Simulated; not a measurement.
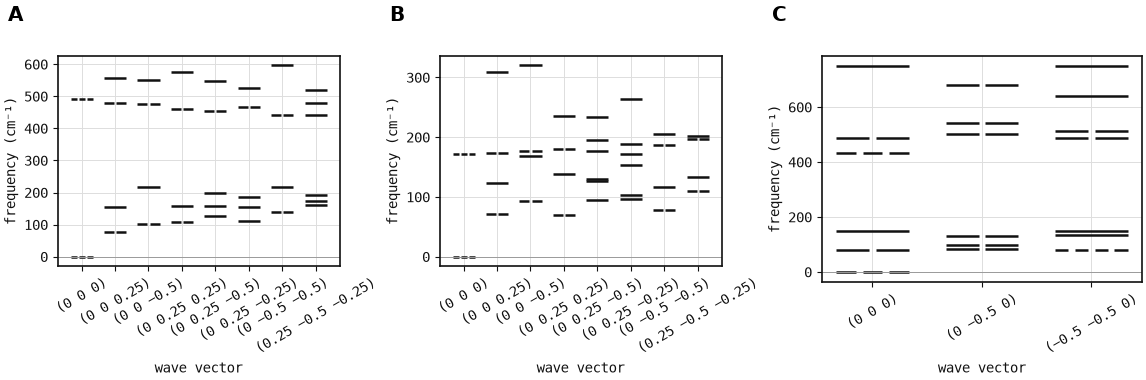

Each panel shows the phonon frequencies at several wave vectors (in fractions of the reciprocal vectors of the given cell) for one of these solids: BeSe, F-43m (No. 216), 17.4 Å³/atom; KH, Fm-3m (No. 225), 23.1 Å³/atom; MgSe, Fm-3m (No. 225), 20.9 Å³/atom.

Calculation: harmonic phonon frequencies at the irreducible points of a q mesh with atoms at rest in the given cell, q in fractions of the reciprocal cell vectors, no long-range term at q = 0, imaginary frequencies are negative, the first points where there are many; plane waves with PAW datasets. Level: PBE, no spin polarisation.

Question: Which panel belongs to which solid?

Answer: A is BeSe (modes from 0.0 to 596.5 cm⁻¹); B is MgSe (modes from 0.0 to 320.2 cm⁻¹); C is KH (modes from 0.0 to 749.1 cm⁻¹).

For MgSe, limits of the calculation: response not fully shown to be converged on the k mesh.

Cost: 3 timed runs behind this (PBE phonon) needed 1.8 to 12 min of wall time each, on one thread of various AMD EPYC and Arm Neoverse processors. The hosts were shared with other jobs. The program was a development build.
